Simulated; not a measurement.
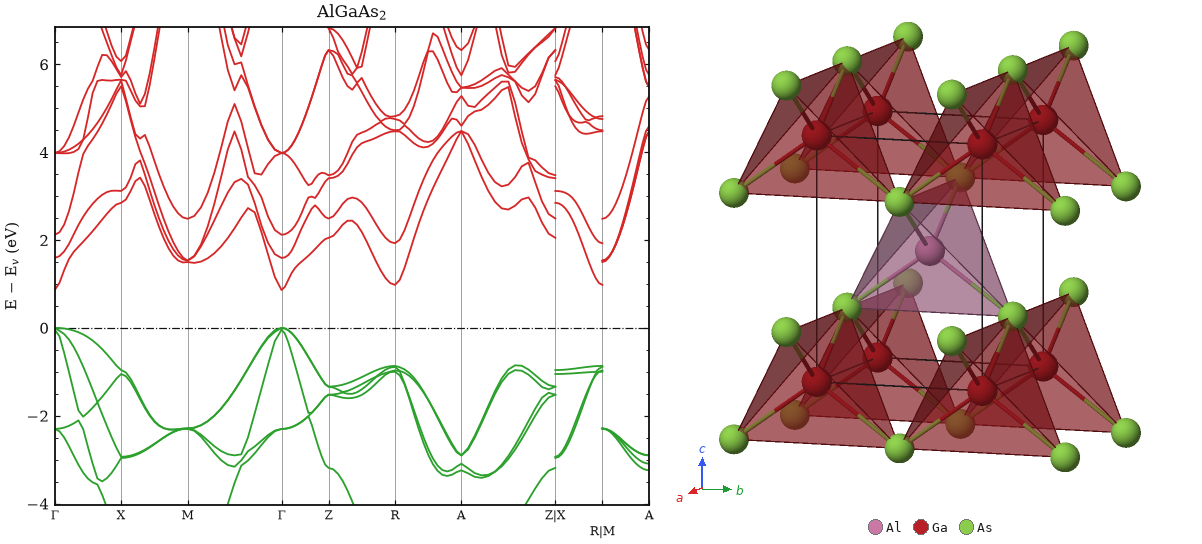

Band structure, beside the structure. Energies are counted from the top of the valence band.

Input of the run:

```
crystal:
  lattice:
    - [4.0583972, 0.0, 0.0]
    - [0.0, 4.0583972, 0.0]
    - [0.0, 0.0, 5.7334923]
  atoms:
    - { symbol: Al, position: [0.5, 0.5, 0.5] }
    - { symbol: Ga, position: [0.0, 0.0, 0.0] }
    - { symbol: As, position: [0.5, 0.0, 0.251707] }
    - { symbol: As, position: [0.0, 0.5, 0.748293] }
basis:
  ecutwfc: 420
kpoints:
  mp_grid: { grid: [8, 8, 6] }
  band_path:
    path:
      - [[0.0, 0.0, 0.0], [0.0, 0.5, 0.0], [0.5, 0.5, 0.0], [0.0, 0.0, 0.0], [0.0, 0.0, 0.5], [0.0, 0.5, 0.5], [0.5, 0.5, 0.5], [0.0, 0.0, 0.5]]
      - [[0.0, 0.5, 0.0], [0.0, 0.5, 0.5]]
      - [[0.5, 0.5, 0.0], [0.5, 0.5, 0.5]]
    npoints: 14
hamiltonian:
  xc: pbe
scf:
  occupations: { method: gaussian, width: 0.02 }
  n_extra_bands: 10
output:
  forces: true
  stress: true
  eigenvalues: true
  populations: true
  dos: { projected: true, de: 0.02, nscf_kmesh: { grid: [12, 12, 9] } }
  bader: true
  write_density: true
  write_potential: true
  elf: true
  volumetric_format: npy
```

Run as:
```bash
dft run input.yaml --threads 1 --pin off --max-ram 3072MiB --backend cpu --events-out ev --progress --plain --runs-dir out
```

**Metal, semiconductor or insulator, and what is the gap?**

The material is gapped. The gap along this path is 0.86 eV and direct: both edges lie at Γ.

**How much do the top valence band and the lowest conduction band disperse along the path?**

The top valence band spans 2.9 eV and the lowest conduction band 3.6 eV.

**What are the direct gaps at X, R and Γ?**

The direct gaps are 3.81 eV at X, 1.84 eV at R and 0.86 eV at Γ.

**How many bands meet at the valence-band top?**

Two bands meet at the valence-band top at Γ: it is doubly degenerate (spin aside). The next level lies only 0.04 eV lower.

The structure is an invented one, so it need not be a known or stable phase.

Timing: the PBE single point behind this (4 atoms in its input) took 2.1 min on one thread of Intel Xeon Platinum 8259CL (Skylake/Cascade Lake), with a peak memory of 0.6 GiB. The host was shared with other jobs. The program was a development build.
